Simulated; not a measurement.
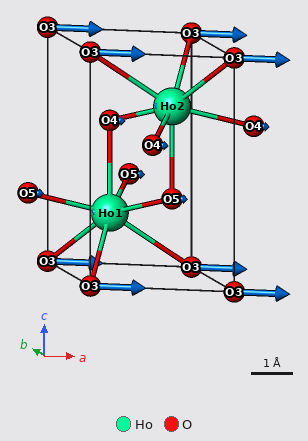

One vibrational mode of solid Ho₂O₃ (a generated structure) at the zone centre. Displacements are drawn as blue arrows; their common scale and sign are arbitrary. The picture is a ball-and-stick view of the cell of the calculation, seen slightly off an axis.

Level of theory: DFT PBE, scalar-relativistic, plane waves, PAW; 4f electrons in the core of a trivalent norm-conserving potential. (plane-wave cutoff 690 eV; k-point mesh 6 × 6 × 4; occupations fixed; no spin polarisation)

Frequencies are those without the non-analytic (LO–TO) term.

Q: Describe the mode and give its frequency.

A: This is the E_u mode (doubly degenerate; one member of the set is drawn) at 23.5 meV, optical level 3 of 8, counted from below, infrared-active by symmetry. The O (1a) and O (2d) sublattices move against the Ho sublattice, along a; the kinetic energy is shared as O 93 %, Ho 7 %. Its infrared intensity is 38 (D/Å)²/amu for the set.

The PBE phonon run behind this took 15 min (wall time) on one thread of AMD EPYC (Zen 3), with a peak memory of 1 GiB. The command was `dft run input.yaml --threads 1 --pin off --max-ram 2560MiB --backend cpu --events-out ev --progress --plain --runs-dir out`. The host was shared, and the program was a development build.
